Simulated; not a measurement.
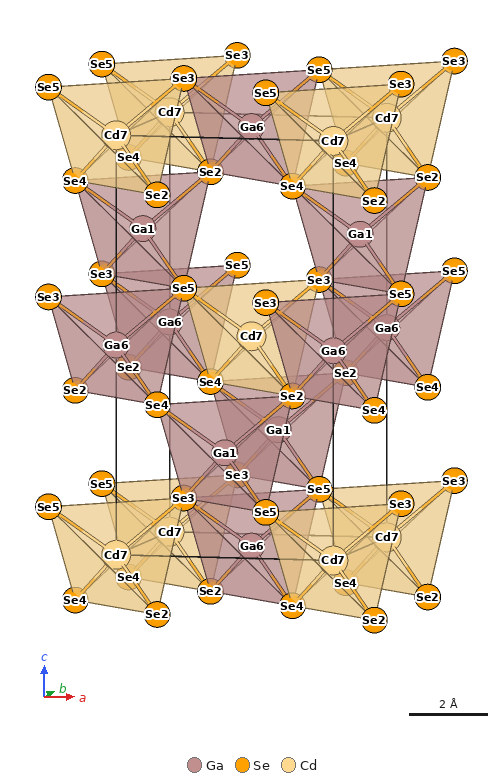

The structure as given in the input (polyhedral view of the cell 2 times as large as that of the calculation, set on its symmetry axes, seen slightly off an axis; polyhedra are completed across the faces of the cell; atoms are numbered from 1 in the order of the input).

## CdGa2Se4: a changed input and its effect

System: CdGa2Se4 (7 atoms in the cell).
Method of the first run: DFT with r2SCAN, PAW plane waves, no spin polarisation.

The structure is a generated one, with these elements put on the sites of a known structure type; it need not be a known phase. Text and figures count atoms from 1; the logs count them from 0 in places.

**Input, the first run**
```yaml
crystal:
  lattice:
    - [0.0, 5.772803, 0.0]
    - [5.772803, 0.0, 0.0]
    - [2.886401, 2.886401, -5.444516]
  atoms:
    - { symbol: Ga, position: [0.75, 0.25, 0.5] }
    - { symbol: Se, position: [0.375, 0.375, 0.75] }
    - { symbol: Se, position: [0.625, 0.125, 0.25] }
    - { symbol: Se, position: [0.875, 0.875, 0.75] }
    - { symbol: Se, position: [0.125, 0.625, 0.25] }
    - { symbol: Ga, position: [0.5, 0.5, 0.0] }
    - { symbol: Cd, position: [0.0, 0.0, 0.0] }
  symmetry: { tolerance: 0.0003 }
kpoints:
  mp_grid: { grid: [4, 4, 4], shift: [0, 0, 0] }
magnetization:
  spin_polarized: false
scf:
  occupations: { method: fermi_dirac }
hamiltonian:
  pseudopotentials: { kind: paw }
  xc: r2scan
basis:
  ecutwfc: 500
output:
  forces: true
  stress: true
  eigenvalues: true
```

Command:
```bash
dft run input.yaml --threads 1 --pin off --max-ram 2560MiB --backend cpu --events-out ev --progress --plain --runs-dir out
```

Hardware: 1 thread of an x86-64 CPU, shared host.

**Output, shortened to warnings, some set-up lines, iterations and results (the first run)**
```
Basis set: ecut = 500 eV, 4659 PW (Γ), exchange–correlation on 180×180×200 points (64 copies of the dense FFT grid, shifted against one another)
Symmetry: 4 space group operations
k-points: 14 of 64 (time reversal used)
Initial density: superposition of atomic densities (neutral atoms: chi_scale 0, normalization atom), corrected by the library's trained network
[...]
SCF iter   1: F=—  HF=-37765.660977 eV  |F-HF|=—  |Δ(HF+E_count)|=         —  Δρ=6.83e-3  dr2=4.53e-2  dr2_τ=3.08e-2  ethr=1.77e-3  ⟨swp⟩=6.1  Hψ=3205  notcnv=0  defer=12
SCF iter   2: F=—  HF=-37765.689434 eV  |F-HF|=—  |Δ(HF+E_count)|=   2.85e-2  Δρ=2.82e-3  dr2=1.14e-2  dr2_τ=5.69e-4  ethr=4.12e-5  ⟨swp⟩=2.9  Hψ=1958  notcnv=0  defer=30
SCF iter   3: F=—  HF=-37765.690240 eV  |F-HF|=—  |Δ(HF+E_count)|=   8.06e-4  Δρ=1.49e-3  dr2=2.24e-3  dr2_τ=8.37e-5  ethr=1.04e-5  ⟨swp⟩=2.0  Hψ=1328  notcnv=0  defer=16
SCF iter   4: F=—  HF=-37765.690386 eV  |F-HF|=—  |Δ(HF+E_count)|=   1.46e-4  Δρ=2.53e-4  dr2=1.18e-4  dr2_τ=5.16e-6  ethr=2.04e-6  ⟨swp⟩=2.0  Hψ=1328  notcnv=0  defer=16
SCF iter   5: F=—  HF=-37765.690418 eV  |F-HF|=—  |Δ(HF+E_count)|=   3.16e-5  Δρ=1.09e-4  dr2=2.15e-5  dr2_τ=5.44e-7  ethr=1.08e-7  ⟨swp⟩=2.0  Hψ=1607  notcnv=0  defer=16
SCF iter   6: F=—  HF=-37765.690386 eV  |F-HF|=—  |Δ(HF+E_count)|=   3.12e-5  Δρ=2.42e-5  dr2=1.64e-6  dr2_τ=2.77e-8  ethr=1.95e-8  ⟨swp⟩=2.0  Hψ=1188  notcnv=0  defer=16
SCF iter   7: F=—  HF=-37765.690387 eV  |F-HF|=—  |Δ(HF+E_count)|=   9.02e-7  Δρ=1.26e-5  dr2=2.25e-7  dr2_τ=1.48e-8  ethr=1.49e-9  ⟨swp⟩=2.0  Hψ=1638  notcnv=0  defer=16
SCF iter   8: F=-37765.690387 eV  HF=-37765.690387 eV  |F-HF|=1.21e-8  |Δ(HF+E_count)|=   1.54e-9  Δρ=3.22e-6  dr2=1.67e-8  dr2_τ=3.46e-10  ethr=9.09e-11  ⟨swp⟩=7.7  Hψ=3663  …
SCF 1 converged in 8 iterations: F = -37765.690387 eV  dr2 = 1.67e-8
SCF converged after 8 iterations
Free energy (F): -37765.690387 eV
Harris-Foulkes:  -37765.690387 eV  (|F-HF|=1.21e-8)
Internal energy: -37765.690356 eV  (E = F + TS)
E sigma→0 (E₀):  -37765.690372 eV
Entropy (-TS):   -0.000031 eV (-0.004 meV/atom)
Fermi energy:    7.392166 eV
--- Per-component energies (eV) ---
  E_band       = -2340.985725
  E_kinetic    = 1212.957440
  E_local      = -18865.303138  (includes V_loc(G=0)·N_el)
  E_nonlocal   = -1490.243008
  E_hartree    = 9067.359231
  E_xc         = -686.577898
  E_vxc        = -788.544890  (∫ρ·V_xc dr)
  E_paw        = -15817.204645  (= ΣΔE_a)
  E_vpaw       = -588.993037  (= ΣTr[D̂ρ^β])
  E_aug_tail   = -0.000897  (compensation charges beyond the density's cutoff)
  E_vtau       = 44.420866  (kinetic-family band-sum trace: ∫τ·v_τ [+ j·A + Jᵃ·Aᵃ] dr)
  E_ewald      = -11177.747450
  E_core_change = -8.929991  (= ΣΔE_core)
  E_smearing   = -0.000031  (= −TS)
  E_closure    = -0.000000  (closes the sum)
  Σ components = -37765.690387   (vs F -37765.690387, Δ=0.00e0)
--- Forces (eV/Å), atoms counted from 1 ---
  atom   1  Ga     0.00000000     0.00000000     0.00000000
  atom   2  Se     1.17227890     1.29703185     1.30981961
  atom   3  Se     1.29703173    -1.17227890    -1.30981972
  atom   4  Se    -1.17227878    -1.29703173     1.30981983
  atom   5  Se    -1.29703185     1.17227878    -1.30981971
  atom   6  Ga     0.00000000     0.00000000     0.00000000
  atom   7  Cd     0.00000000     0.00000000     0.00000000
  max |Σ_I F_I| component: 1.07e-16 eV/Å
--- Stress (GPa, compression-positive) ---
        2.930487       0.000001       0.000000
       -0.000001       2.930487       0.000000
        0.000000       0.000000       3.461418
  P = ⅓ Tr σ = 3.1075 GPa (31.075 kbar)
```

The input of the second run differs as follows (lines with − go, lines with + come):
```diff
-  occupations: { method: fermi_dirac }
+  occupations: { method: methfessel_paxton, width: 0.05 }
+  initial_density: { chi_scale: 0.1 }
```

Predict how the results change.

The energy doesn't change within 0.01 meV per atom. The SCF takes 9 iterations against 8. The two runs start from different initial densities, which also moves the count.

**Output, shortened to warnings, some set-up lines, iterations and results (the second run)**
```
Basis set: ecut = 500 eV, 4659 PW (Γ), exchange–correlation on 180×180×200 points (64 copies of the dense FFT grid, shifted against one another)
Symmetry: 4 space group operations
k-points: 14 of 64 (time reversal used)
Initial density: superposition of atomic densities (chi_scale 0.1, normalization cell, long waves kept (reshape's long-wave potential 0.03 eV rms))
[...]
SCF iter   1: F=—  HF=-37766.984749 eV  |F-HF|=—  |Δ(HF+E_count)|=         —  Δρ=5.48e-2  dr2=4.30e0  dr2_τ=2.69e-2  ethr=3.10e-3  ⟨swp⟩=6.0  Hψ=3193  notcnv=0  defer=4
SCF iter   2: F=—  HF=-37765.816794 eV  |F-HF|=—  |Δ(HF+E_count)|=    1.17e0  S|Δr|=    0.00e0  Δρ=2.21e-2  dr2=5.97e-1  dr2_τ=2.42e-2  ethr=3.10e-3  ⟨swp⟩=3.0  Hψ=1989  …
SCF iter   3: F=—  HF=-37765.697291 eV  |F-HF|=—  |Δ(HF+E_count)|=   1.20e-1  S|Δr|=    0.00e0  Δρ=9.06e-3  dr2=1.03e-1  dr2_τ=1.61e-3  ethr=5.42e-4  ⟨swp⟩=3.0  Hψ=1477  …
SCF iter   4: F=—  HF=-37765.691242 eV  |F-HF|=—  |Δ(HF+E_count)|=   6.05e-3  S|Δr|=    0.00e0  Δρ=2.41e-3  dr2=9.55e-3  dr2_τ=2.55e-4  ethr=9.34e-5  ⟨swp⟩=2.7  Hψ=1443  …
SCF iter   5: F=—  HF=-37765.689803 eV  |F-HF|=—  |Δ(HF+E_count)|=   1.44e-3  S|Δr|=    0.00e0  Δρ=8.79e-4  dr2=1.44e-3  dr2_τ=2.93e-5  ethr=8.68e-6  ⟨swp⟩=2.0  Hψ=1396  …
SCF iter   6: F=—  HF=-37765.690394 eV  |F-HF|=—  |Δ(HF+E_count)|=   5.91e-4  S|Δr|=    0.00e0  Δρ=1.80e-4  dr2=7.29e-5  dr2_τ=1.91e-6  ethr=1.31e-6  ⟨swp⟩=2.0  Hψ=1394  …
SCF iter   7: F=—  HF=-37765.690382 eV  |F-HF|=—  |Δ(HF+E_count)|=   1.19e-5  S|Δr|=    0.00e0  Δρ=4.21e-5  dr2=3.84e-6  dr2_τ=6.58e-8  ethr=6.63e-8  ⟨swp⟩=3.0  Hψ=1635  …
SCF iter   8: F=—  HF=-37765.690385 eV  |F-HF|=—  |Δ(HF+E_count)|=   2.88e-6  S|Δr|=    0.00e0  Δρ=1.76e-5  dr2=5.85e-7  dr2_τ=3.73e-8  ethr=3.49e-9  ⟨swp⟩=2.0  Hψ=1585  …
SCF iter   9: F=-37765.690384 eV  HF=-37765.690384 eV  |F-HF|=1.84e-8  |Δ(HF+E_count)|=   6.10e-7  S|Δr|=    0.00e0  Δρ=4.65e-6  dr2=4.32e-8  dr2_τ=8.26e-10  ethr=9.09e-11  …
SCF 1 converged in 9 iterations: F = -37765.690384 eV  dr2 = 4.32e-8
SCF converged after 9 iterations
Stability not checked: this state was not tested for a lower state beside it, because cold or Methfessel-Paxton smearing, or corrected tetrahedra, fill the levels in a way that the test cannot read (fill_not_monotonic; see scf.lower_state_search)
Free energy (F): -37765.690384 eV
Harris-Foulkes:  -37765.690384 eV  (|F-HF|=1.84e-8)
Internal energy: -37765.690384 eV  (E = F + TS)
E sigma→0 (E₀):  -37765.690384 eV
Fermi energy:    7.330376 eV
Step filling:    the computed levels leave a gap of 1.6575 eV = 33.2 smearing widths at the electron count; against every level under it full and every level over it empty, smearing changes F+E_penalty+E_count by +2.10e-120 meV and its σ→0 estimate by -2.87e-118 meV
--- Per-component energies (eV) ---
  E_band       = -2340.986805
  E_kinetic    = 1212.956867
  E_local      = -18865.308037  (includes V_loc(G=0)·N_el)
  E_nonlocal   = -1490.240987
  E_hartree    = 9067.363895
  E_xc         = -686.577464
  E_vxc        = -788.544216  (∫ρ·V_xc dr)
  E_paw        = -15817.206320  (= ΣΔE_a)
  E_vpaw       = -589.003618  (= ΣTr[D̂ρ^β])
  E_aug_tail   = -0.000897  (compensation charges beyond the density's cutoff)
  E_vtau       = 44.420781  (kinetic-family band-sum trace: ∫τ·v_τ [+ j·A + Jᵃ·Aᵃ] dr)
  E_ewald      = -11177.747450
  E_core_change = -8.929991  (= ΣΔE_core)
  E_smearing   = 0.000000  (= −TS)
  E_closure    = -0.000000  (closes the sum)
  Σ components = -37765.690384   (vs F -37765.690384, Δ=0.00e0)
--- Forces (eV/Å), atoms counted from 1 ---
  atom   1  Ga     0.00000000     0.00000000     0.00000000
  atom   2  Se     1.17229086     1.29705763     1.30982651
  atom   3  Se     1.29705751    -1.17229086    -1.30982663
  atom   4  Se    -1.17229074    -1.29705751     1.30982674
  atom   5  Se    -1.29705763     1.17229074    -1.30982662
  atom   6  Ga     0.00000000     0.00000000     0.00000000
  atom   7  Cd     0.00000000     0.00000000     0.00000000
  max |Σ_I F_I| component: 2.15e-16 eV/Å
--- Stress (GPa, compression-positive) ---
        2.930458       0.000000       0.000000
       -0.000000       2.930458       0.000000
        0.000000       0.000000       3.461353
  P = ⅓ Tr σ = 3.1074 GPa (31.074 kbar)
```

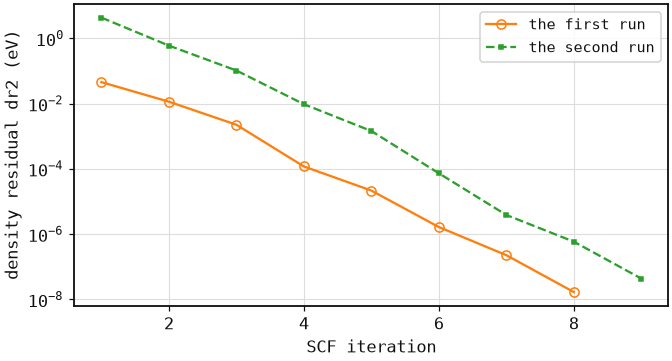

Convergence of the two runs: density residual dr2 against the SCF iteration. The first run takes 8 iterations in all, and the second run takes 9.

**The two runs side by side**

```csv
quantity,the first run,the second run
outcome,converged,converged
free energy per atom (eV),−5395.0986,−5395.0986
pressure (GPa),3.11,3.11
largest force (eV/Å),2.185,2.185
SCF iterations,8,9
irreducible k-points,14,14
plane waves at Γ,4659,4659
gap on the mesh (eV),–,1.66
wall time (shared host),16 s,17 s
```
